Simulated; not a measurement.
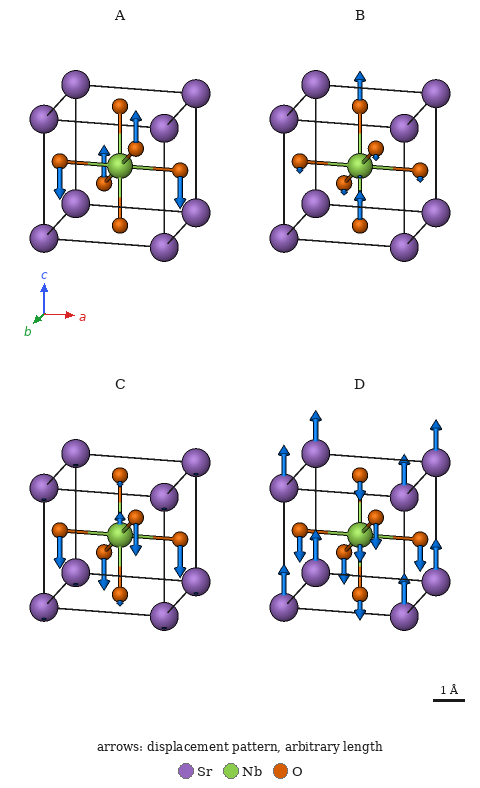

Four optical modes of a crystal of SrNbO3 (a generated structure) at the zone centre, in no order (one member of each degenerate set). Displacements are drawn as blue arrows; their common scale and sign are arbitrary. The picture is a ball-and-stick view of the cell of the calculation, seen from a free direction. Only the shorter bonds are drawn.

The calculation used an electronic-structure code, DFT PBE, scalar-relativistic, plane waves, PAW. (plane-wave cutoff 420 eV; k-point mesh 10 × 10 × 10; occupations fermi dirac; smearing width 0.15 eV; no spin polarisation)

The frequencies depend somewhat on the k-mesh and the smearing.

### Rank the modes by frequency, softest first.

D (85 cm⁻¹), A (283 cm⁻¹), C (346 cm⁻¹), B (576 cm⁻¹). D, T₁u: All motion is along c; the kinetic energy is shared as Sr 61 %, Nb 20 %, O 19 %. A, T₂u: The Sr and Nb atoms stay at rest; all motion is along c; atoms of one kind move against one another, with no net shift of their sublattice. C, T₁u: All motion is along c; the kinetic energy is shared as O 65 %, Nb 34 %, Sr 1 %. B, T₁u: The Sr atoms hardly move; all motion is along c; it stretches the shortest Nb–O bonds (2.03 Å); the kinetic energy is shared as O 95 %, Nb 5 %. The crystal is metallic in this run.

Limits of the set-up: an odd number of electrons was run without spin polarisation, which fails if the electron would localise.

Run time: the PBE phonon run behind this took 15 min (wall time) on one thread of Arm Neoverse V1, with a peak memory of 1.2 GiB. Command: `dft run input.yaml --threads 1 --pin off --max-ram 2560MiB --backend cpu --events-out ev --progress --plain --runs-dir out`. The host was shared, so the time is rough. The program was a development build.
